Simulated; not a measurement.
Band-structure calculation of Ge

System: Ge (Cmcm, 6 atoms in the cell).
Method: DFT r2SCAN, scalar-relativistic, plane waves, PAW, no spin polarisation.

The structure was made by a generator, so it may or may not be a known phase. Figures and captions count atoms from 1; the log counts them from 0 in places.

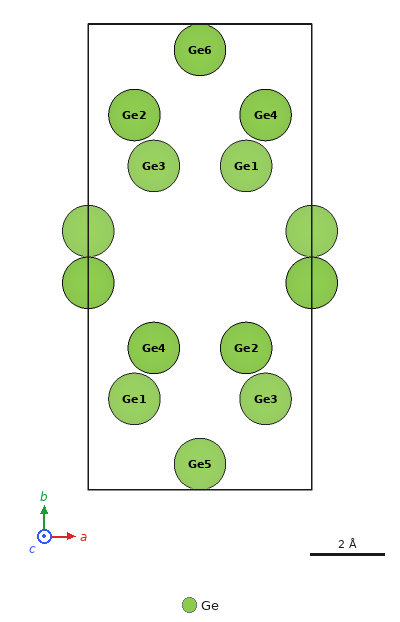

**Figure 1.** The input geometry (spheres-only view of the cell 2 times as large as that of the calculation, set on its symmetry axes, along the c axis; atoms are numbered from 1 in the order of the input).

## Summary

- outcome: converged
- space group (tolerance 0.01 Å): Cmcm (63)
- electrons treated: 84
- free energy: −25816.7489 eV
- Fermi energy: 6.730 eV
- gap on the k-point mesh: 0.36 eV
- gap on the band path: 0.36 eV
- pressure: −2.54 GPa
- largest force (length of the vector): 0.061 eV/Å
- hardware: 4 threads of Arm Neoverse V2, 24 GiB of memory available, shared host
- wall time: 82 s (CPU time 5.5 min)
- peak memory: 2 GiB

## Input
```yaml
crystal:
  lattice:
    - [3.0228118, -6.3021435, 0.0]
    - [3.0228118, 6.3021435, 0.0]
    - [0.0, 0.0, 4.0643547]
  atoms:
    - { symbol: Ge, position: [0.011228, 0.401893, 0.25] }
    - { symbol: Ge, position: [0.401893, 0.011228, 0.75] }
    - { symbol: Ge, position: [0.598107, 0.988772, 0.25] }
    - { symbol: Ge, position: [0.988772, 0.598107, 0.75] }
    - { symbol: Ge, position: [0.444394, 0.555606, 0.25] }
    - { symbol: Ge, position: [0.555606, 0.444394, 0.75] }
basis:
  ecutwfc: 500
kpoints:
  mp_grid: { grid: [8, 8, 10] }
  band_path:
    path:
      - [[0.0, 0.0, 0.0], [-0.5, 0.5, 0.0], [-0.3075156, 0.6924844, 0.0]]
      - [[0.3075156, 0.3075156, 0.0], [0.0, 0.0, 0.0], [0.0, 0.0, 0.5], [0.3075156, 0.3075156, 0.5]]
      - [[-0.3075156, 0.6924844, 0.5], [-0.5, 0.5, 0.5], [-0.5, 0.5, 0.0]]
      - [[0.0, 0.0, 0.0], [0.0, 0.5, 0.0], [0.0, 0.5, 0.5], [0.0, 0.0, 0.5], [-0.5, 0.5, 0.5]]
    npoints: 14
hamiltonian:
  xc: r2scan
scf:
  occupations: { method: gaussian, width: 0.1 }
  n_extra_bands: 15
output:
  forces: true
  stress: true
  eigenvalues: true
  populations: true
  dos: { projected: true, de: 0.02, nscf_kmesh: { grid: [10, 10, 12] } }
  bader: true
  write_density: true
  write_potential: true
  elf: true
  volumetric_format: npy
```

Launch command:
```bash
dft run input.yaml --threads 4 --pin off --max-ram 8192MiB --backend cpu --events-out ev --progress --plain --runs-dir out
```

## The program's output
```
scf.n_extra_bands = 15 over 42 filled bands (N_el = 84.0): the run solves 57 bands
Engine: dft, aarch64-unknown-linux-gnu
Pseudopotentials: kind: paw
Pseudopotential: Ge, paw, valence charge 14, recommended cutoff 500 eV (meta_gga), Ge.paw
Functional definition: r2SCAN
  parameter k0 = 0.174
  parameter k1 = 0.065
  parameter a1 = 4.9479
  exchange = r2scan_x(k0 = k0, k1 = k1, a1 = a1)
  correlation = r2scan_c
Crystal: 6 atoms, lattice volume = 154.853 Å³
Basis set: ecut = 500 eV, 3939 PW (Γ), exchange–correlation on 216×216×120 points (64 copies of the dense FFT grid, shifted against one another)
Bands: 57, of which v1, the nominal top of the filled ones, is band 42 counted from 1 (41 counted from 0)
Symmetry: 8 space group operations
Space group: Cmcm (ITA 63), of the structure as read, at distance tolerance 5.4e-5 Å
k-points: 126 of 640
Non-local potential: Ge, projectors of the file, l = 0: 2, l = 1: 2, l = 2: 3, l = 3: 1
PAW form: soft (Blöchl's): semilocal exchange-correlation on the pseudo side does not see the compensation charge
PAW frozen core: Ge, regenerated for the run's functional (the file was generated under x = pbe(κ = 0.804, μ = 0.2195149727645171), c = pbe(β = 0.06672455060314922))
PAW one-centre angular grid: Ge, 590 points (default); XC on 160 Gauss nodes
Initial density: superposition of atomic densities (neutral atoms: chi_scale 0, normalization atom), corrected by the library's trained network
Initial wavefunctions: pseudopotential atomic-orbital guess
Functional: x = r2scan, c = r2scan; τ floored in thin density (d = 2e-4 eV/Å³)
SCF iter   1: F=—  HF=-25816.721984 eV  |F-HF|=—  |Δ(HF+E_count)|=         —  Δρ=6.43e-3  dr2=2.19e-2  dr2_τ=1.09e-2  ethr=1.77e-3  ⟨swp⟩=5.8  Hψ=26772  notcnv=0  defer=169
preconditioner: auto → Resta (q_TF=auto, 2.464 Å⁻¹)  ε∞=2.2  [insulator: Δε(μ)=0.317 eV  Ē_g=24.933 eV  σ=0.100 eV  W_gap=0.97  n_scr=40 (ndim 8)  ℏωp=27.3 eV  f_vac=0.164  D(μ)=0.00/eV (n_scr^D=0)  ε∞_Penn≈2.2]
SCF iter   2: F=—  HF=-25816.748053 eV  |F-HF|=—  |Δ(HF+E_count)|=   2.61e-2  Δρ=1.93e-3  dr2=2.89e-3  dr2_τ=6.37e-5  ethr=2.61e-5  ⟨swp⟩=2.0  Hψ=14417  notcnv=0  defer=1081
SCF iter   3: F=—  HF=-25816.748570 eV  |F-HF|=—  |Δ(HF+E_count)|=   5.16e-4  Δρ=1.27e-3  dr2=1.09e-3  dr2_τ=1.29e-5  ethr=3.44e-6  ⟨swp⟩=2.9  Hψ=11972  notcnv=0  defer=1081
SCF iter   4: F=—  HF=-25816.748917 eV  |F-HF|=—  |Δ(HF+E_count)|=   3.48e-4  Δρ=1.94e-4  dr2=4.12e-5  dr2_τ=4.42e-7  ethr=1.29e-6  ⟨swp⟩=2.0  Hψ=7049  notcnv=0  defer=1081
SCF iter   5: F=—  HF=-25816.748926 eV  |F-HF|=—  |Δ(HF+E_count)|=   8.73e-6  Δρ=3.54e-5  dr2=1.91e-6  dr2_τ=2.38e-8  ethr=4.90e-8  ⟨swp⟩=2.0  Hψ=11393  notcnv=0  defer=1081
SCF iter   6: F=—  HF=-25816.748927 eV  |F-HF|=—  |Δ(HF+E_count)|=   7.43e-7  Δρ=1.10e-5  dr2=1.58e-7  dr2_τ=3.26e-9  ethr=2.28e-9  ⟨swp⟩=2.0  Hψ=11393  notcnv=0  defer=1081
SCF iter   7: F=-25816.748927 eV  HF=-25816.748927 eV  |F-HF|=1.09e-8  |Δ(HF+E_count)|=   2.93e-7  Δρ=2.29e-6  dr2=1.08e-8  dr2_τ=1.74e-10  ethr=1.19e-10  ⟨swp⟩=14.8  Hψ=48127  notcnv=0
SCF 1 converged in 7 iterations: F = -25816.748927 eV  dr2 = 1.08e-8
  greatest PAW one-centre occupation: 0.998 electrons in one spin orbital (limit 2), on the Ge atom at site 3 (counted from 0), in its partial waves of l = 2
```

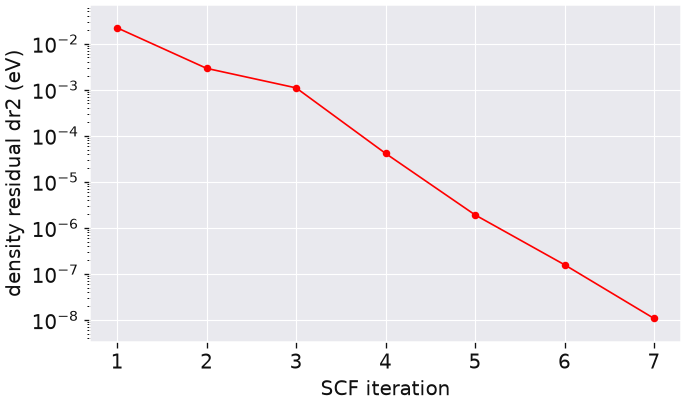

**Figure 2.** Convergence of the self-consistent field: density residual dr2 against the SCF iteration. The residual falls at every step.

```
NSCF: frozen V_eff on 158 k-points
NSCF: frozen V_eff on 217 k-points
SCF converged after 7 iterations
Free energy (F): -25816.748927 eV
Harris-Foulkes:  -25816.748927 eV  (|F-HF|=1.09e-8)
Internal energy: -25816.748916 eV  (E = F + TS)
E sigma→0 (E₀):  -25816.748922 eV
Entropy (-TS):   -0.000011 eV (-0.002 meV/atom)
Fermi energy:    6.729522 eV
--- Per-component energies (eV) ---
  E_band       = -1081.004896
  E_kinetic    = 661.817833
  E_local      = -16414.336843  (includes V_loc(G=0)·N_el)
  E_nonlocal   = 2517.469783
  E_hartree    = 7242.983882
  E_xc         = -412.259818
  E_vxc        = -404.390672  (∫ρ·V_xc dr)
  E_paw        = -12202.995474  (= ΣΔE_a)
  E_vpaw       = -1950.500691  (= ΣTr[D̂ρ^β])
  E_aug_tail   = 0.000091  (compensation charges beyond the density's cutoff)
  E_vtau       = 22.965683  (kinetic-family band-sum trace: ∫τ·v_τ [+ j·A + Jᵃ·Aᵃ] dr)
  E_ewald      = -7202.913776
  E_core_change = -6.514595  (= ΣΔE_core)
  E_smearing   = -0.000011  (= −TS)
  E_closure    = -0.000000  (closes the sum)
  Σ components = -25816.748927   (vs F -25816.748927, Δ=0.00e0)
--- Forces (eV/Å), atoms counted from 1 ---
  atom   1  Ge     0.00106306     0.06096492     0.00000000
  atom   2  Ge     0.00106306    -0.06096492     0.00000000
  atom   3  Ge    -0.00106306     0.06096492     0.00000000
  atom   4  Ge    -0.00106306    -0.06096492     0.00000000
  atom   5  Ge     0.00000000     0.03646306     0.00000000
  atom   6  Ge     0.00000000    -0.03646306     0.00000000
  max |Σ_I F_I| component: 0.00e0 eV/Å
--- Stress (GPa, compression-positive) ---
       -2.454928       0.000000       0.000000
        0.000000      -2.529872       0.000000
        0.000000       0.000000      -2.647965
  P = ⅓ Tr σ = -2.5443 GPa (-25.443 kbar)
--- Band table (eV; the first three rows and the last of 126) ---
  k-point 0: bands = ["-18.7452", "-18.6844", "-18.6748", "-18.6731", "-18.6496", "-18.6390", "-18.6217", "-18.5689", "-18.5485", "-18.5462", "-18.5148", "-18.5067", "-18.4920", "-18.4861", "-18.4667", "-18.4432", "-18.4311", "-18.4272", "-18.3953", "-18.3933", "-18.3751", "-18.3734", "-18.3488", "-18.3393", "-18.3202", "-18.3044", "-18.3016", "-18.2843", "-18.2651", "-18.2509", "-6.1635", "-3.3933", "-2.6414", "-2.2072", "0.0170", "1.1626", "3.7168", "4.5086", "5.7627", "5.8839", "6.5095", "6.5416", "6.8999", "7.4073", "7.5860", "9.4879", "9.9612", "10.5414", "10.9181", "11.6598", "11.8563", "12.6058", "13.6380", "14.2846", "15.0413", "15.6988", "16.3780"]
  k-point 1: bands = ["-18.7486", "-18.6866", "-18.6740", "-18.6671", "-18.6583", "-18.6284", "-18.6219", "-18.5669", "-18.5510", "-18.5453", "-18.5181", "-18.5087", "-18.4893", "-18.4804", "-18.4656", "-18.4462", "-18.4370", "-18.4136", "-18.3958", "-18.3951", "-18.3793", "-18.3713", "-18.3510", "-18.3476", "-18.3226", "-18.3034", "-18.3024", "-18.2824", "-18.2611", "-18.2507", "-6.0804", "-3.3040", "-2.5545", "-2.2683", "0.0341", "1.1554", "3.2966", "4.4520", "4.8669", "5.5627", "5.7260", "6.4406", "7.6796", "8.1676", "8.2846", "9.0938", "10.2712", "10.6973", "11.4412", "11.7488", "12.0044", "12.3571", "13.8181", "14.1267", "14.6143", "16.0001", "16.2761"]
  k-point 2: bands = ["-18.7535", "-18.6936", "-18.6764", "-18.6684", "-18.6512", "-18.6225", "-18.6126", "-18.5604", "-18.5543", "-18.5429", "-18.5249", "-18.5123", "-18.4839", "-18.4709", "-18.4621", "-18.4607", "-18.4211", "-18.4021", "-18.3996", "-18.3990", "-18.3908", "-18.3667", "-18.3623", "-18.3566", "-18.3282", "-18.3022", "-18.3012", "-18.2811", "-18.2539", "-18.2500", "-5.8336", "-3.0376", "-2.4901", "-2.2953", "0.0443", "1.0733", "2.6445", "3.6388", "4.2372", "4.7303", "5.0297", "6.1318", "8.6088", "8.6220", "8.8041", "9.7945", "10.7140", "11.1631", "11.9655", "11.9900", "12.4730", "12.8258", "13.5875", "13.8635", "13.9440", "15.6653", "15.7336"]
  k-point 125: bands = ["-18.7317", "-18.7317", "-18.6775", "-18.6775", "-18.6256", "-18.6256", "-18.5765", "-18.5765", "-18.5515", "-18.5515", "-18.5317", "-18.5317", "-18.4699", "-18.4699", "-18.4348", "-18.4348", "-18.4252", "-18.4252", "-18.4023", "-18.4023", "-18.3766", "-18.3766", "-18.3577", "-18.3577", "-18.3179", "-18.3179", "-18.3016", "-18.3016", "-18.2469", "-18.2469", "-4.1136", "-4.1136", "-1.7713", "-1.7713", "-0.6382", "-0.6382", "2.6706", "2.6706", "4.3234", "4.3234", "4.9545", "4.9545", "7.6435", "7.6435", "8.9046", "8.9046", "10.2116", "10.2116", "12.4553", "12.4553", "13.3250", "13.3250", "15.8244", "15.8244", "16.0812", "16.0812", "17.4941"]
--- Löwdin populations: 6 sites ---
  site symbol       q [e]
     0     Ge     13.9856
     1     Ge     13.9856
     2     Ge     13.9856
     3     Ge     13.9856
     4     Ge     13.9550
     5     Ge     13.9550
  spilling = 0.001757 (of n_electrons = 84.000000)
--- Bader charges: 6 sites ---
  site symbol  charge [e]  shift [e]
     0     Ge     -0.0144     0.0001
     1     Ge     -0.0144     0.0001
     2     Ge     -0.0144     0.0001
     3     Ge     -0.0144     0.0001
     4     Ge      0.0287     0.0001
     5     Ge      0.0287     0.0001
  estimated error of the sums over rays = 1.6e-4 e
```

## File bader_charges.tsv
```
# site	symbol	x_ang	y_ang	z_ang	partial_charge_e	electrons	volume_ang3	relative_density_drop	shared_charge_e	partial_wave_shift_e
# quadrature_error_electrons = 1.6e-4
0	Ge	1.2488	2.4620	1.0161	-0.01436	32.01436	25.09	-	-0.01436	0.00007
1	Ge	1.2488	-2.4620	3.0483	-0.01438	32.01438	25.09	-	-0.01438	0.00007
2	Ge	4.7968	2.4620	1.0161	-0.01438	32.01438	25.09	-	-0.01438	0.00007
3	Ge	4.7968	-2.4620	3.0483	-0.01437	32.01437	25.09	-	-0.01437	0.00007
4	Ge	3.0228	0.7009	1.0161	0.02874	31.97126	25.00	-	0.02874	0.00014
5	Ge	3.0228	-0.7009	3.0483	0.02874	31.97126	25.00	-	0.02874	0.00014
```

## File populations.tsv
```
# site	symbol	l	j	q
# orbitals = lowdin
# n_electrons = 84.000000
# spilling = 0.001757
0	Ge	0_4S	-	1.354394
0	Ge	1_4P	-	2.634327
0	Ge	2_3D	-	9.996882
1	Ge	0_4S	-	1.354394
1	Ge	1_4P	-	2.634327
1	Ge	2_3D	-	9.996882
2	Ge	0_4S	-	1.354394
2	Ge	1_4P	-	2.634327
2	Ge	2_3D	-	9.996882
3	Ge	0_4S	-	1.354394
3	Ge	1_4P	-	2.634327
3	Ge	2_3D	-	9.996882
4	Ge	0_4S	-	1.329464
4	Ge	1_4P	-	2.628876
4	Ge	2_3D	-	9.996653
5	Ge	0_4S	-	1.329464
5	Ge	1_4P	-	2.628876
5	Ge	2_3D	-	9.996653
```

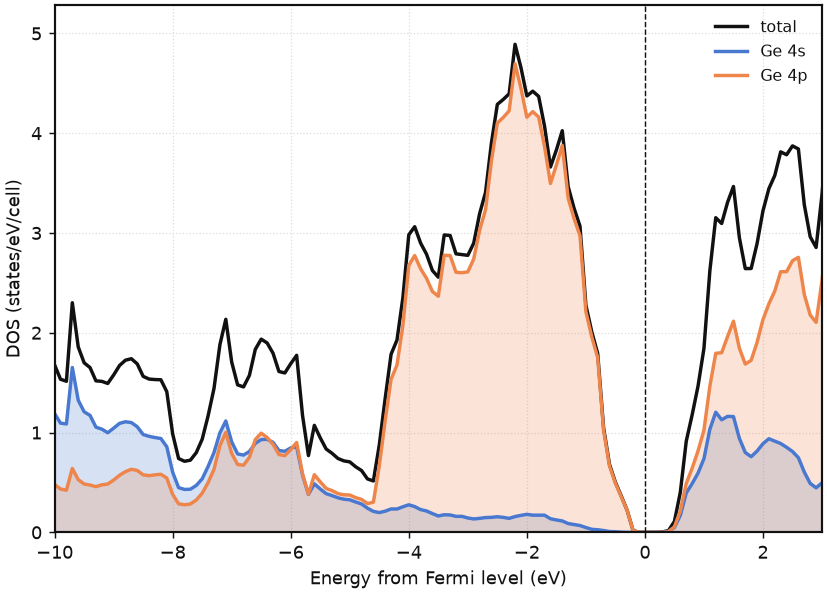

**Figure 3.** Density of states (projected on Löwdin-orthogonalised atomic shells), with energies from the Fermi level. There is a gap of 0.36 eV on the k-point mesh.

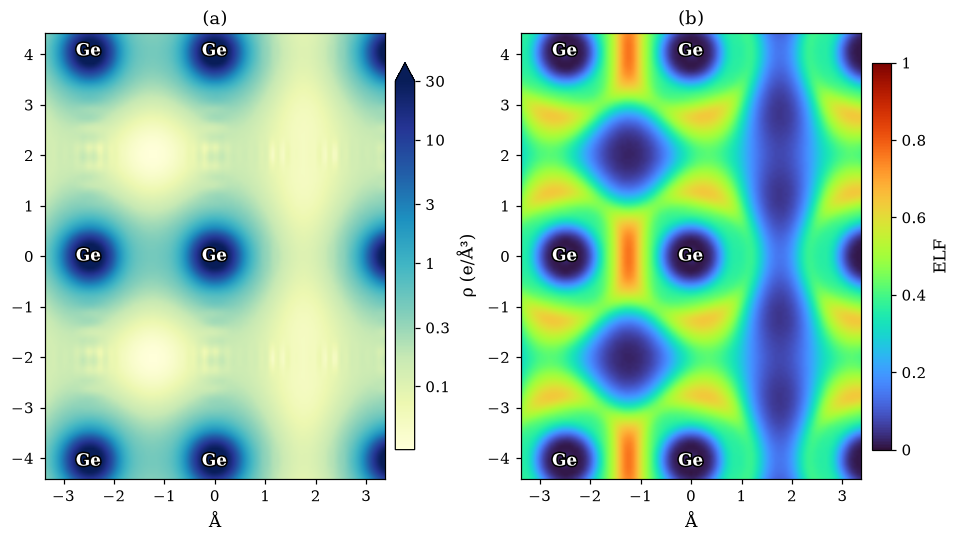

**Figure 4.** (a) valence pseudo-density; (b) electron localisation function on the (010) plane of the conventional cell. Away from the nuclei the density in this plane falls to 0.03 e/Å³ at its lowest. In a PAW calculation such maps are meaningful between the atoms, not at the nuclei.

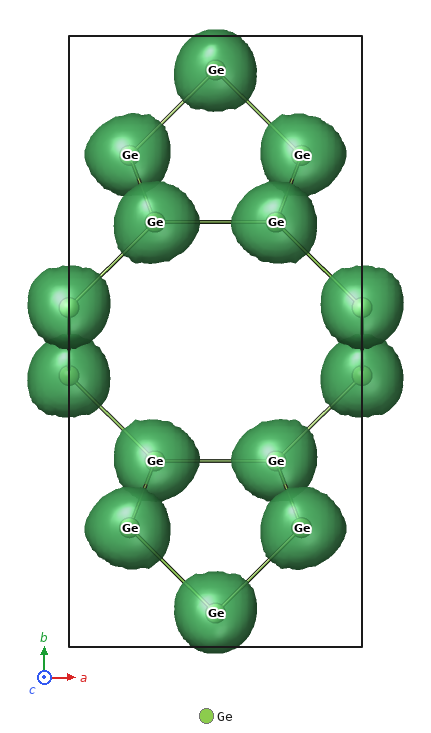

**Figure 5.** Isosurface of the valence charge density (pseudo) at 0.6 e/Å³ (green), seen along the c axis. Sticks mark near contacts. The outline is the cell set on symmetry axes. At this value the density breaks into separate islands; it holds about 75 % of the electrons treated as valence (semicore included). It is pinched off along the Ge–Ge (2.47 Å) and Ge–Ge (2.51 Å) contacts. On the grid the lowest density along these lines, outside the cores, is 0.5 e/Å³ (Ge–Ge, 2.47 Å) and 0.48 e/Å³ (Ge–Ge, 2.51 Å).
